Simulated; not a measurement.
# Single-point calculation, with input and output: ZrS₂

System: ZrS₂ (6 atoms in the cell).
Method: DFT PBE, scalar-relativistic, plane waves, PAW, no spin polarisation.

The structure was made by a generator, so it may or may not be a known phase. Figures and captions count atoms from 1; the log counts them from 0 in places.

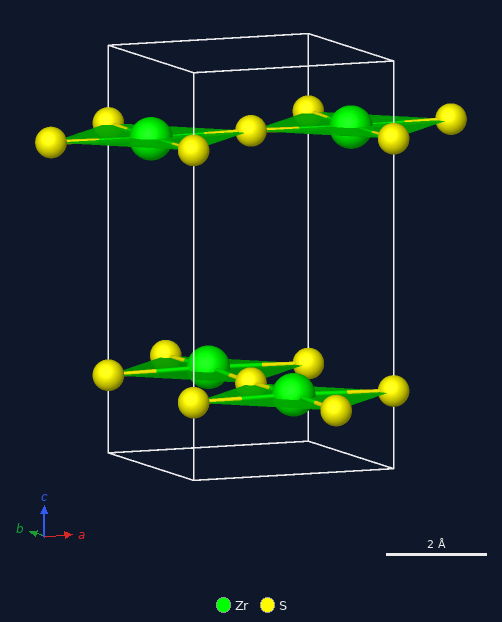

The structure (polyhedral view of the cell of the calculation, seen slightly off an axis; polyhedra are completed across the faces of the cell).

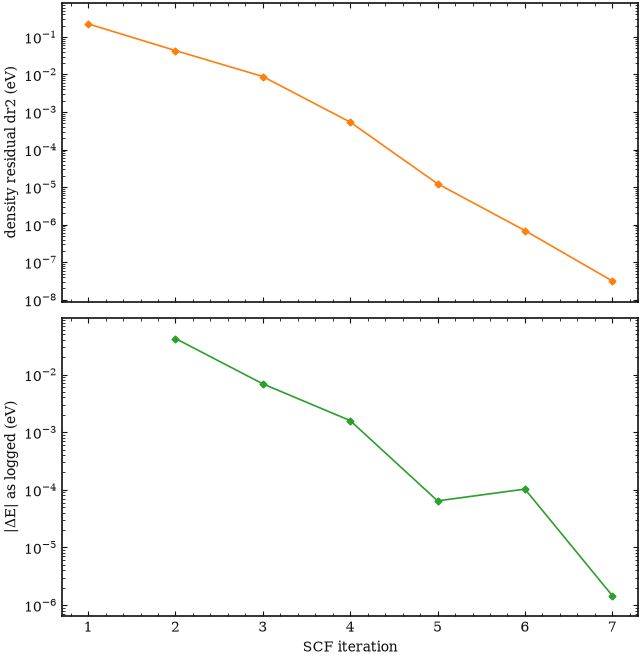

Convergence of the self-consistent field: density residual dr2 and size of the energy change against the SCF iteration. The residual falls at every step.

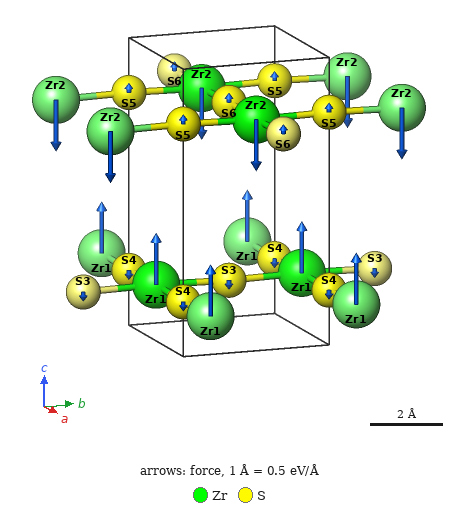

Forces on the atoms as blue arrows (ball-and-stick view of the cell of the calculation, seen slightly off an axis; neighbours outside the cell are drawn fainter; atoms are numbered from 1 in the order of the input). The largest act on Zr1, Zr2 (0.75 eV/Å). The geometry is not a stationary point of this energy.

The input and output of the run follow.

### Input file
```yaml
crystal:
  lattice:
    - [4.37041898, 0.0, 0.0]
    - [0.0, 4.37041898, 0.0]
    - [0.0, 0.0, 8.27312935]
  atoms:
    - { symbol: Zr, position: [0.5, 0.0, 0.19574241] }
    - { symbol: Zr, position: [0.0, 0.5, 0.80425759] }
    - { symbol: S, position: [0.5, 0.5, 0.19056229] }
    - { symbol: S, position: [0.0, 0.0, 0.19056229] }
    - { symbol: S, position: [0.0, 0.0, 0.80943771] }
    - { symbol: S, position: [0.5, 0.5, 0.80943771] }
basis:
  ecutwfc: 420
kpoints:
  mp_grid: { grid: [4, 4, 2] }
hamiltonian:
  xc: pbe
scf:
  occupations: { method: gaussian, width: 0.1 }
  lower_state_search: "off"
output:
  forces: true
  stress: true
  eigenvalues: true
```

Command:
```bash
dft run input.yaml --threads 1 --pin off --max-ram 2560MiB --backend cpu --events-out ev --progress --plain --runs-dir out
```

### Output
```
Engine: dft, x86_64-unknown-linux-gnu
Pseudopotentials: kind: paw
Pseudopotential: Zr, paw, valence charge 12, recommended cutoff 420 eV (normal), Zr.paw
Pseudopotential: S, paw, valence charge 6, recommended cutoff 420 eV (normal), S.paw
Functional definition: PBE
  parameter kappa = 0.804
  parameter beta = 0.06672455060314922
  exchange = pbe_x(kappa = kappa, mu = beta*pi^2/3)
  correlation = pbe_c(beta = beta)
Crystal: 6 atoms, lattice volume = 158.021 Å³
Basis set: ecut = 420 eV, 3115 PW (Γ), exchange–correlation on 60×60×120 points (8 copies of the dense FFT grid, shifted against one another)
Bands: 30, of which v1, the nominal top of the filled ones, is band 24 counted from 1 (23 counted from 0)
Symmetry: 16 space group operations
Space group: P4/nmm (ITA 129), of the structure as read, at distance tolerance 5.4e-5 Å
k-points: 12 of 32
Non-local potential: Zr, projectors of the file, l = 0: 3, l = 1: 2, l = 2: 2, l = 3: 2
Non-local potential: S, projectors of the file, l = 0: 2, l = 1: 2, l = 2: 2
PAW form: soft (Blöchl's): semilocal exchange-correlation on the pseudo side does not see the compensation charge
PAW one-centre angular grid: Zr, 590 points (default); XC on 64 Gauss nodes
PAW one-centre angular grid: S, 110 points (default); XC on 64 Gauss nodes
Initial density: superposition of atomic densities (neutral atoms: chi_scale 0, normalization atom), corrected by the library's trained network
Initial wavefunctions: pseudopotential atomic-orbital guess
Functional: x = pbe(κ = 0.804, μ = 0.2195149727645171), c = pbe(β = 0.06672455060314922)
SCF iter   1: F=—  HF=-11973.894432 eV  |F-HF|=—  |Δ(HF+E_count)|=         —  Δρ=8.50e-3  dr2=2.23e-1  ethr=1.77e-3  ⟨swp⟩=5.8  Hψ=1564  notcnv=0
preconditioner: auto → LDOS  [metal: Δε(μ)=0.097 eV  Ē_g=7.337 eV  σ=0.100 eV  W_gap=0.45  n_scr=36 (ndim 8)  ℏωp=16.7 eV  f_vac=0.190  D(μ)=1.90/eV (n_scr^D=6)  β→1.0]
SCF iter   2: F=—  HF=-11973.852183 eV  |F-HF|=—  |Δ(HF+E_count)|=   4.22e-2  Δρ=3.95e-3  dr2=4.33e-2  ethr=4.64e-4  ⟨swp⟩=2.4  Hψ=722  notcnv=0  defer=17
SCF iter   3: F=—  HF=-11973.845289 eV  |F-HF|=—  |Δ(HF+E_count)|=   6.89e-3  Δρ=1.42e-3  dr2=8.82e-3  ethr=9.03e-5  ⟨swp⟩=2.0  Hψ=574  notcnv=0  defer=17
SCF iter   4: F=—  HF=-11973.843696 eV  |F-HF|=—  |Δ(HF+E_count)|=   1.59e-3  Δρ=4.09e-4  dr2=5.39e-4  ethr=1.84e-5  ⟨swp⟩=2.0  Hψ=510  notcnv=0  defer=17
SCF iter   5: F=—  HF=-11973.843632 eV  |F-HF|=—  |Δ(HF+E_count)|=   6.43e-5  Δρ=8.52e-5  dr2=1.23e-5  ethr=1.12e-6  ⟨swp⟩=2.0  Hψ=492  notcnv=0  defer=17
SCF iter   6: F=—  HF=-11973.843735 eV  |F-HF|=—  |Δ(HF+E_count)|=   1.03e-4  Δρ=2.08e-5  dr2=6.98e-7  ethr=2.57e-8  ⟨swp⟩=2.0  Hψ=553  notcnv=0  defer=17
SCF iter   7: F=-11973.843736 eV  HF=-11973.843736 eV  |F-HF|=2.72e-9  |Δ(HF+E_count)|=   1.46e-6  Δρ=4.11e-6  dr2=3.17e-8  ethr=2.08e-10  ⟨swp⟩=8.8  Hψ=1703  notcnv=0
SCF 1 converged in 7 iterations: F = -11973.843736 eV  dr2 = 3.17e-8
  greatest PAW one-centre occupation: 0.995 electrons in one spin orbital (limit 2), on the Zr atom at site 1 (counted from 0), in its partial waves of l = 0
SCF converged after 7 iterations
Free energy (F): -11973.843736 eV
Harris-Foulkes:  -11973.843736 eV  (|F-HF|=2.72e-9)
Internal energy: -11973.833347 eV  (E = F + TS)
E sigma→0 (E₀):  -11973.838542 eV
Entropy (-TS):   -0.010389 eV (-1.731 meV/atom)
Fermi energy:    6.394168 eV
--- Per-component energies (eV) ---
  E_band       = -391.179198
  E_kinetic    = 1142.479712
  E_local      = -3652.350153  (includes V_loc(G=0)·N_el)
  E_nonlocal   = 275.383313
  E_hartree    = 1387.865305
  E_xc         = -726.351668
  E_vxc        = -750.425637  (∫ρ·V_xc dr)
  E_paw        = -8311.246854  (= ΣΔE_a)
  E_vpaw       = -181.991351  (= ΣTr[D̂ρ^β])
  E_aug_tail   = 0.000052  (compensation charges beyond the density's cutoff)
  E_ewald      = -2089.613056
  E_smearing   = -0.010389  (= −TS)
  E_closure    = 0.000000  (closes the sum)
  Σ components = -11973.843736   (vs F -11973.843736, Δ=0.00e0)
--- Forces (eV/Å), atoms counted from 1 ---
  atom   1  Zr     0.00000000     0.00000000     0.74712512
  atom   2  Zr     0.00000000     0.00000000    -0.74712512
  atom   3  S      0.00000000     0.00000000    -0.14069150
  atom   4  S      0.00000000     0.00000000    -0.14069150
  atom   5  S      0.00000000     0.00000000     0.14069150
  atom   6  S      0.00000000     0.00000000     0.14069150
  max |Σ_I F_I| component: 5.55e-17 eV/Å
--- Stress (GPa, compression-positive) ---
       52.644941       0.000000       0.000000
        0.000000      52.644941       0.000000
        0.000000       0.000000       1.025448
  P = ⅓ Tr σ = 35.4384 GPa (354.384 kbar)
--- Band table (eV; the first three rows and the last of 12) ---
  k-point 0: bands = ["-42.4959", "-42.4949", "-20.9289", "-20.9289", "-20.9225", "-20.9225", "-20.8128", "-20.7965", "-7.5220", "-7.0627", "-6.4637", "-6.1103", "1.8165", "3.3795", "3.3795", "3.8669", "3.9110", "3.9110", "4.1963", "5.7342", "5.9813", "6.0883", "6.2024", "6.2468", "6.2468", "6.3244", "6.3244", "6.5779", "6.5779", "7.0887"]
  k-point 1: bands = ["-42.4959", "-42.4949", "-20.9288", "-20.9288", "-20.9226", "-20.9226", "-20.8125", "-20.7968", "-7.5139", "-7.0727", "-6.4602", "-6.1145", "1.9576", "3.3875", "3.3875", "3.7146", "3.8920", "3.8920", "3.9249", "5.6282", "5.9857", "6.1975", "6.2468", "6.2468", "6.3936", "6.3936", "6.5803", "6.5803", "6.9279", "7.0292"]
  k-point 2: bands = ["-42.4942", "-42.4935", "-20.9937", "-20.9894", "-20.9260", "-20.9215", "-20.8081", "-20.7967", "-7.1440", "-6.8008", "-6.0338", "-5.7747", "1.7892", "2.1455", "2.5589", "2.9501", "2.9552", "3.1943", "4.2133", "4.6118", "4.7734", "4.9055", "5.3414", "5.3923", "6.5019", "6.5373", "6.9828", "7.8952", "8.3654", "8.5775"]
  k-point 11: bands = ["-42.4893", "-42.4893", "-21.0577", "-21.0577", "-21.0438", "-21.0438", "-20.7967", "-20.7967", "-5.3200", "-5.3200", "-4.8609", "-4.8609", "0.4729", "0.4729", "0.8359", "0.8359", "0.8888", "0.8888", "1.8779", "1.8779", "3.4249", "3.4249", "7.2729", "7.2729", "7.4535", "7.4535", "10.2923", "10.2923", "10.8833", "10.8833"]
```

### Summary

| quantity | value |
| --- | --- |
| outcome | converged |
| space group (tolerance 0.01 Å) | P4/nmm (129) |
| electrons treated | 48 |
| free energy | −11973.8437 eV |
| Fermi energy | 6.394 eV |
| gap on the k-point mesh | none (metallic) |
| pressure | 35.44 GPa |
| largest force (length of the vector) | 0.747 eV/Å |
| hardware | 1 thread of Intel Xeon @ 2.70GHz, 189 GiB of memory available, shared host |
| wall time | 4 s |
| peak memory | 0.41 GiB |
